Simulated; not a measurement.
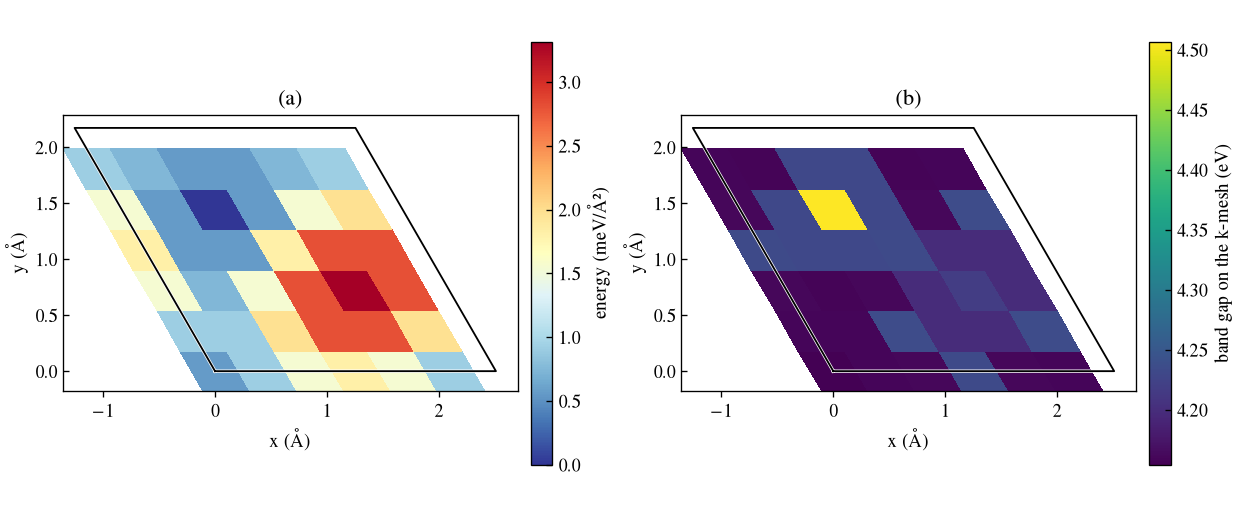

A bilayer of two BN sheets of the honeycomb type, the upper one turned by 180 degrees about the normal (4 atoms in the cell). The upper layer of a bilayer is slid over the lower one; relaxed at each slide: the heights of all atoms; the origin of the map has B3 above B1. Places are given modulo a cell vector. The map is drawn in real space over the plane of the slide. The grid has 6 × 6 points; 10 points were computed and 26 follow by symmetry. Energies are in meV/Å², from the lowest grid point. Level of theory: DFT PBE+D3(BJ), scalar-relativistic, plane waves, PAW. Settings: cutoff 420 eV, k-mesh 12×12×1, gaussian smearing 0.05 eV, no spin polarisation.

Panel (a) is the energy and panel (b) the computed band gap on the k-mesh on the same grid.

Drawn: one coloured cell a grid point, the outline of one cell of the plane.

**How does the band gap on the k-mesh vary over the map, and what is it at the lowest grid point?**

It runs from 4.15 eV at (0/6, 0/6) of the cell vectors to 4.51 eV at (2/6, 4/6) of the cell vectors. At the lowest grid point, (2/6, 4/6) of the cell vectors, it is 4.51 eV.

A run of the calculation behind this (4 atoms in its input) took 4.3 min of wall time on one thread of Intel Xeon Platinum 8259CL (Skylake/Cascade Lake). Command: `dft run input.yaml --threads 1 --pin off --max-ram 3072MiB --backend cpu --events-out ev --progress --plain --runs-dir out`. The host was shared with other jobs. The program was a development build.
